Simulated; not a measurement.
**Density-of-states calculation of LaSb**

System: LaSb (2 atoms in the cell).
Method: DFT PBE, spin-orbit coupling, plane waves, PAW.

Figures and captions count atoms from 1; the log counts them from 0 in places.

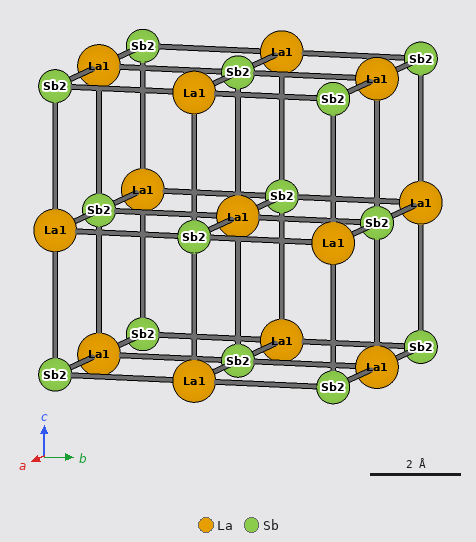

The input geometry (ball-and-stick view of the cell 4 times as large as that of the calculation, set on its symmetry axes, seen slightly off an axis; atoms are numbered from 1 in the order of the input). Near neighbours in the crystal (not all of them lie inside the picture): La has 6 Sb at 3.27 Å; Sb has 6 La at 3.27 Å.

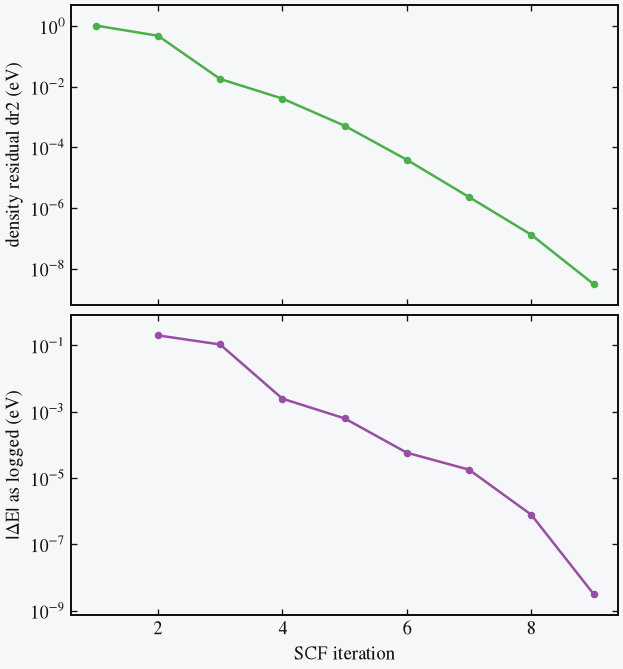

Convergence of the self-consistent field: density residual dr2 and size of the energy change against the SCF iteration. The residual falls at every step.

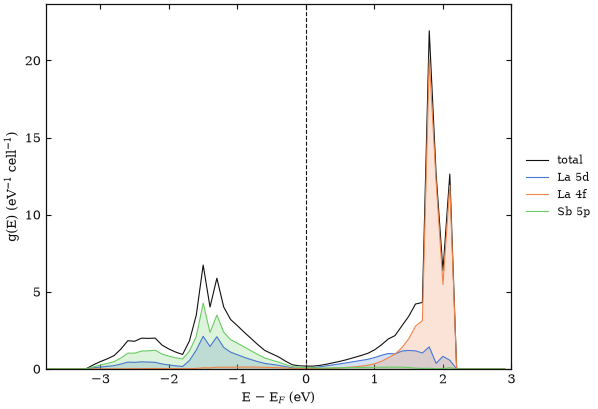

Density of states (projected on Löwdin-orthogonalised atomic shells), with energies from the Fermi level. There are states at the Fermi level: a metal at this level of theory.

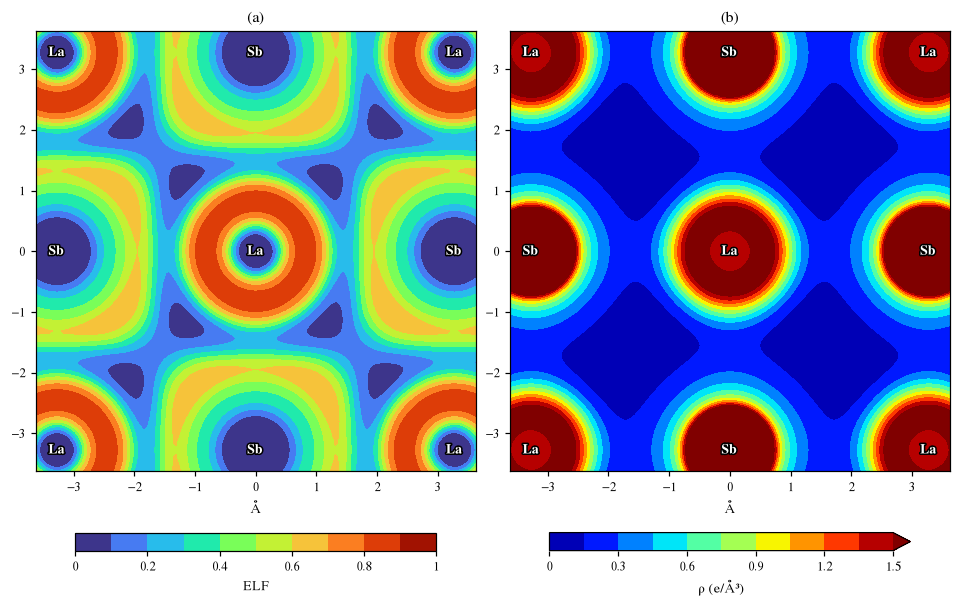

(a) ELF; (b) valence electron density on the (100) plane of the conventional cell. Atoms in the plane: La and Sb. La–Sb (3.27 Å): ρ at the midpoint is about 0.19 e/Å³; the ELF peaks at about 0.60 in the valence shell of Sb, 1.3 Å from its nucleus, and drops to about 0.25 between the two atoms; no localised pair between them. Away from the nuclei the density in this plane falls to 0.06 e/Å³ at its lowest. The strong features right at La lie inside the PAW spheres (semicore, d or f shells) and say nothing about bonding. In a PAW calculation such maps are meaningful between the atoms, not at the nuclei.

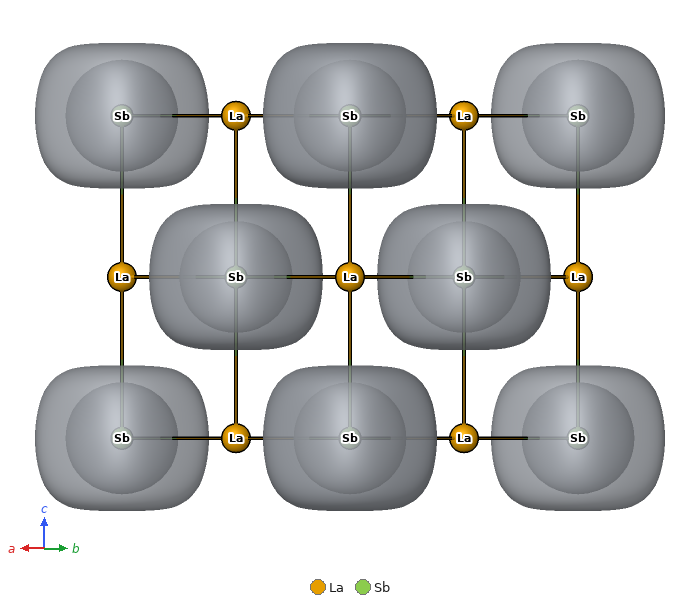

Isosurface of the ELF at 0.5 (grey), seen along [110]. Only the valence region is drawn (cores and ρ < 0.01 e/Å³ removed). Sticks mark near contacts. The outline is the cell set on symmetry axes. Profiles from the grid: La–Sb (3.27 Å): the ELF peaks at about 0.60 in the valence shell of Sb, 1.3 Å from its nucleus, and drops to about 0.25 between the two atoms; no localised pair between them.

The input that produced these results follows, with the program's output.

**The input**
```yaml
crystal:
  lattice:
    - [0.0, 3.2745146265, 3.2745146265]
    - [3.2745146265, 0.0, 3.2745146265]
    - [3.2745146265, 3.2745146265, 0.0]
  atoms:
    - { symbol: La, position: [0.5, 0.5, 0.5] }
    - { symbol: Sb, position: [0.0, 0.0, 0.0] }
basis:
  ecutwfc: 420
  ecutrho_ratio: 4
kpoints:
  mp_grid: { grid: [10, 10, 10] }
hamiltonian:
  xc: pbe
scf:
  occupations: { method: gaussian, width: 0.05 }
output:
  forces: true
  stress: true
  eigenvalues: true
  populations: true
  hubbard: { sites: [{ species: La, l: f }] }
  dos: { projected: true, de: 0.02 }
  write_density: true
  write_potential: true
  elf: true
  volumetric_format: npy
magnetization:
  noncollinear: true
  spin_orbit: true
```

Launch command:
```bash
dft run input.yaml --threads 2 --pin off --max-ram 3072MiB --backend cpu --events-out ev --progress --plain --runs-dir out
```

**Log**
```
La: projections on atomic orbitals take those of the free atom [Kr 4d10] 4f0 5s2 5p6 5d1 6s2, of charge +0.00 (hamiltonian.pseudopotentials.projection_atoms); the dataset's partial waves leave at most 8.5e-6 of an orbital's norm unspanned inside its sphere
Engine: dft, aarch64-unknown-linux-gnu
Pseudopotentials: kind: paw_fr
Pseudopotential: La, paw_fr, valence charge 11, recommended cutoff 420 eV (normal), La.paw#standard-fr
Pseudopotential: Sb, paw_fr, valence charge 15, recommended cutoff 420 eV (normal), Sb.paw#standard-fr
Functional definition: PBE
  parameter kappa = 0.804
  parameter beta = 0.06672455060314922
  exchange = pbe_x(kappa = kappa, mu = beta*pi^2/3)
  correlation = pbe_c(beta = beta)
non-collinear run that drives no moment, with spin-orbit: no starting moment large enough to seed its density (crystal.atoms[].spin), no starting occupations that ask for one, no magnetisation constraint and no magnetic field, so the semilocal B_xc is pinned to zero
Crystal: 2 atoms, lattice volume = 70.222 Å³
Basis set: ecut = 420 eV, 1363 PW (Γ), exchange–correlation on 64×64×64 points (8 copies of the dense FFT grid, shifted against one another)
Bands: 34, of which v1, the nominal top of the filled ones, is band 26 counted from 1 (25 counted from 0)
Symmetry: 48 space group operations + 48 with time reversal
Magnetic group: BNS 225.117 (UNI 1619), of the structure as read, at distance tolerance 4.1e-5 Å
k-points: 47 of 1000
Projection manifold: j_resolved (fully-relativistic pseudo-atomic orbitals)
Non-local potential: La, projectors of the file, l = 0: 3, l = 1: 4, l = 2: 4, l = 3: 6
Non-local potential: Sb, projectors of the file, l = 0: 2, l = 1: 4, l = 2: 4, l = 3: 4
PAW form: soft (Blöchl's): semilocal exchange-correlation on the pseudo side does not see the compensation charge
PAW one-centre angular grid: La, 590 points (default); XC on 64 Gauss nodes
PAW one-centre angular grid: Sb, 590 points (default); XC on 96 Gauss nodes
Initial density: superposition of atomic densities (chi_scale 0.1, normalization cell, long waves kept (reshape's long-wave potential 0.00 eV rms))
Initial wavefunctions: pseudopotential atomic-orbital guess
Functional: x = pbe(κ = 0.804, μ = 0.2195149727645171), c = pbe(β = 0.06672455060314922)
SCF iter   1: F=—  HF=-12745.182609 eV  |F-HF|=—  |Δ(HF+E_count)|=         —  Δρ=2.93e-2  dr2=1.06e0  dr2_m=0.00e0 (ungated)  ethr=3.10e-3  |M|=0.00e0 ∫|m|=0.00e0 μB  |m|>n=0.0e0 m-floor=0.0e0 τ_xc=0.0e0  β_m=0.30  ⟨swp⟩=5.1  Hψ=3971  notcnv=0
preconditioner: auto → Kerker (q_TF=auto, 2.312 Å⁻¹)  [metal: Δε(μ)=0.018 eV  Ē_g=4.168 eV  σ=0.050 eV  W_gap=0.20  n_scr=14 (ndim 8)  ℏωp=12.5 eV  f_vac=0.000  D(μ)=0.37/eV (n_scr^D=0)]
spin=Noncollinear: Kerker preconditioning applied to the charge; magnetization (m_x, m_y, m_z) channels mix plain (no charge-response kernel on spin).
SCF iter   2: F=—  HF=-12744.981132 eV  |F-HF|=—  |Δ(HF+E_count)|=   2.01e-1  Δρ=2.07e-2  dr2=4.88e-1  dr2_m=0.00e0 (ungated)  ethr=3.10e-3  |M|=0.00e0 ∫|m|=0.00e0 μB  |m|>n=0.0e0 m-floor=0.0e0 τ_xc=0.0e0  β_m=0.58  ⟨swp⟩=3.1  Hψ=1321  notcnv=0  defer=92
SCF iter   3: F=—  HF=-12744.873827 eV  |F-HF|=—  |Δ(HF+E_count)|=   1.07e-1  Δρ=5.15e-3  dr2=1.82e-2  dr2_m=0.00e0 (ungated)  ethr=1.88e-3  |M|=0.00e0 ∫|m|=0.00e0 μB  |m|>n=0.0e0 m-floor=0.0e0 τ_xc=0.0e0  β_m=0.75  ⟨swp⟩=3.8  Hψ=1651  notcnv=0  defer=92
SCF iter   4: F=—  HF=-12744.876316 eV  |F-HF|=—  |Δ(HF+E_count)|=   2.49e-3  Δρ=1.97e-3  dr2=4.11e-3  dr2_m=0.00e0 (ungated)  ethr=6.99e-5  |M|=0.00e0 ∫|m|=0.00e0 μB  |m|>n=0.0e0 m-floor=0.0e0 τ_xc=0.0e0  β_m=0.88  ⟨swp⟩=2.3  Hψ=1321  notcnv=0  defer=98
SCF iter   5: F=—  HF=-12744.876948 eV  |F-HF|=—  |Δ(HF+E_count)|=   6.33e-4  Δρ=6.82e-4  dr2=5.21e-4  dr2_m=0.00e0 (ungated)  ethr=1.58e-5  |M|=0.00e0 ∫|m|=0.00e0 μB  |m|>n=0.0e0 m-floor=0.0e0 τ_xc=0.0e0  β_m=0.85  ⟨swp⟩=2.0  Hψ=1455  notcnv=0  defer=98
SCF iter   6: F=—  HF=-12744.876890 eV  |F-HF|=—  |Δ(HF+E_count)|=   5.84e-5  Δρ=2.05e-4  dr2=3.91e-5  dr2_m=0.00e0 (ungated)  ethr=2.00e-6  |M|=0.00e0 ∫|m|=0.00e0 μB  |m|>n=0.0e0 m-floor=0.0e0 τ_xc=0.0e0  β_m=0.93  ⟨swp⟩=2.0  Hψ=1448  notcnv=0  defer=98
SCF iter   7: F=—  HF=-12744.876908 eV  |F-HF|=—  |Δ(HF+E_count)|=   1.80e-5  Δρ=4.76e-5  dr2=2.30e-6  dr2_m=0.00e0 (ungated)  ethr=1.50e-7  |M|=0.00e0 ∫|m|=0.00e0 μB  |m|>n=0.0e0 m-floor=0.0e0 τ_xc=0.0e0  β_m=0.96  ⟨swp⟩=2.0  Hψ=1342  notcnv=0  defer=98
SCF iter   8: F=—  HF=-12744.876909 eV  |F-HF|=—  |Δ(HF+E_count)|=   7.88e-7  Δρ=9.48e-6  dr2=1.31e-7  dr2_m=0.00e0 (ungated)  ethr=8.86e-9  |M|=0.00e0 ∫|m|=0.00e0 μB  |m|>n=0.0e0 m-floor=0.0e0 τ_xc=0.0e0  β_m=0.98  ⟨swp⟩=2.2  Hψ=1111  notcnv=0  defer=98
SCF iter   9: F=-12744.876909 eV  HF=-12744.876909 eV  |F-HF|=1.95e-9  |Δ(HF+E_count)|=   3.24e-9  Δρ=1.83e-6  dr2=3.09e-9  dr2_m=0.00e0 (ungated)  ethr=3.85e-10  |M|=0.00e0 ∫|m|=0.00e0 μB  |m|>n=0.0e0 m-floor=0.0e0 τ_xc=0.0e0  ⟨swp⟩=20.3  Hψ=6916  notcnv=0
SCF 1 converged in 9 iterations: F = -12744.876909 eV  dr2 = 3.09e-9
  greatest PAW one-centre occupation: 0.995 electrons in one spin orbital (limit 2), on the Sb atom at site 1 (counted from 0), in its partial waves of l = 2
SCF converged after 9 iterations
Magnetization: |M| = 0.0000 μB,  M = (+0.0000, +0.0000, +0.0000) μB
Absolute magnetization: 0.0000 μB (∫|m|)
  site 0: m = (+0.0000, +0.0000, +0.0000) μB, |m| = 0.0000 μB  (R = 1.35 Å)
  site 1: m = (+0.0000, +0.0000, +0.0000) μB, |m| = 0.0000 μB  (R = 1.35 Å)
Free energy (F): -12744.876909 eV
Harris-Foulkes:  -12744.876909 eV  (|F-HF|=1.95e-9)
Internal energy: -12744.876786 eV  (E = F + TS)
E sigma→0 (E₀):  -12744.876847 eV
Entropy (-TS):   -0.000123 eV (-0.062 meV/atom)
Fermi energy:    9.367170 eV
--- Per-component energies (eV) ---
  E_band       = -222.163596
  E_kinetic    = 398.601857
  E_local      = -2094.180411  (includes V_loc(G=0)·N_el)
  E_nonlocal   = 459.273421
  E_hartree    = 909.750963
  E_xc         = -277.636503
  E_vxc        = -243.554726  (∫ρ·V_xc dr)
  E_paw        = -10001.335644  (= ΣΔE_a)
  E_vpaw       = -561.803345  (= ΣTr[D̂ρ^β])
  E_aug_tail   = -0.000002  (compensation charges beyond the density's cutoff)
  E_ewald      = -2139.350467
  E_smearing   = -0.000123  (= −TS)
  E_closure    = 0.000000  (closes the sum)
  Σ components = -12744.876909   (vs F -12744.876909, Δ=0.00e0)
--- Forces (eV/Å), atoms counted from 1 ---
  atom   1  La     0.00000000    -0.00000000    -0.00000000
  atom   2  Sb     0.00000000    -0.00000000    -0.00000000
  max |Σ_I F_I| component: 2.83e-29 eV/Å
--- Stress (GPa, compression-positive) ---
       -0.059273       0.000000      -0.000000
       -0.000000      -0.059273      -0.000000
        0.000000       0.000000      -0.059273
  P = ⅓ Tr σ = -0.0593 GPa (-0.593 kbar)
--- Band table (eV; the first three rows and the last of 47) ---
  k-point 0: bands = ["-23.2634", "-23.2634", "-19.0147", "-19.0147", "-19.0147", "-19.0147", "-17.7814", "-17.7814", "-17.7814", "-17.7814", "-17.7654", "-17.7654", "-8.6189", "-8.6189", "-6.1586", "-6.1586", "-6.1586", "-6.1586", "0.4558", "0.4558", "9.1054", "9.1054", "9.6695", "9.6695", "9.6695", "9.6695", "10.5708", "10.5708", "10.5708", "10.5708", "10.6698", "10.6698", "11.1515", "11.1515"]
  k-point 1: bands = ["-23.2618", "-23.2618", "-19.0148", "-19.0148", "-19.0147", "-19.0147", "-17.7816", "-17.7816", "-17.7813", "-17.7813", "-17.7653", "-17.7653", "-8.6258", "-8.6258", "-6.1836", "-6.1836", "-6.1593", "-6.1593", "0.5573", "0.5573", "8.7414", "8.7414", "9.2094", "9.2094", "9.3270", "9.3270", "10.6200", "10.6200", "10.6911", "10.6911", "10.7508", "10.7508", "11.2322", "11.2322"]
  k-point 2: bands = ["-23.2579", "-23.2579", "-19.0149", "-19.0149", "-19.0145", "-19.0145", "-17.7820", "-17.7820", "-17.7812", "-17.7812", "-17.7650", "-17.7650", "-8.6442", "-8.6442", "-6.2465", "-6.2465", "-6.1611", "-6.1611", "0.8340", "0.8340", "7.9177", "7.9177", "8.5309", "8.5309", "8.7476", "8.7476", "10.6676", "10.6676", "10.9233", "10.9233", "10.9616", "10.9616", "11.3344", "11.3344"]
  k-point 46: bands = ["-23.2451", "-23.2451", "-19.0143", "-19.0143", "-19.0113", "-19.0113", "-17.7813", "-17.7813", "-17.7773", "-17.7773", "-17.7638", "-17.7638", "-8.7128", "-8.7128", "-6.3421", "-6.3421", "-6.2909", "-6.2909", "1.2550", "1.2550", "7.6013", "7.6013", "7.9002", "7.9002", "8.0919", "8.0919", "10.6874", "10.6874", "11.1239", "11.1239", "11.2546", "11.2546", "11.4608", "11.4608"]
--- Löwdin populations: 2 sites ---
  site symbol       q [e]
     0     La     10.6615
     1     Sb     15.3076
  spilling = 0.001189 (of n_electrons = 26.000000)
--- Occupation matrices: 1 shell (Löwdin-built; ε = 2.00e-2, provisional) ---
  La0 f_4F: site group Oh (m-3m)
  La0 f_4F spinor Tr n = 0.1755  λ = 0.001 0.001 0.008 0.008 0.008 0.008 0.009 0.009 0.019 0.019 0.021 0.021 0.021 0.021  [14× z3 0.14 (T1u 0.43) G3/2u(0.57)]
  Tr n, λ and their labels are of the run-group-symmetrised matrices; stabiliser: 96 of 96 elements of G0×{1,Θ} (closed), max defect 1.0e-16 at τ = 4.2e-3
```

**File populations.tsv**
```
# site	symbol	l	j	q
# orbitals = lowdin
# n_electrons = 26.000000
# spilling = 0.001189
# projection_atom_La: [Kr 4d10] 4f0 5s2 5p6 5d1 6s2
0	La	0_5S	0.5	1.958855
0	La	0_6S	0.5	0.471242
0	La	1_5P	0.5	1.993890
0	La	1_5P	1.5	3.983130
0	La	2_5D	1.5	0.880394
0	La	2_5D	2.5	1.198563
0	La	3_4F	2.5	0.079217
0	La	3_4F	3.5	0.096238
1	Sb	0_5S	0.5	1.554491
1	Sb	1_5P	0.5	1.320211
1	Sb	1_5P	1.5	2.440379
1	Sb	2_4D	1.5	3.997119
1	Sb	2_4D	2.5	5.995369
```

**Summary**

```tsv
quantity	value
outcome	converged
space group (tolerance 0.01 Å)	Fm-3m (225)
electrons treated	26
free energy	−12744.8769 eV
Fermi energy	9.367 eV
gap on the k-point mesh	none (metallic)
net moment of the cell	0.00 μB
integrated absolute moment	0.00 μB
pressure	−0.06 GPa
largest force (length of the vector)	under 0.001 eV/Å
hardware	2 threads of Arm Neoverse N1, 60 GiB of memory available, shared host
wall time	33 s (CPU time 64 s)
peak memory	0.63 GiB
```
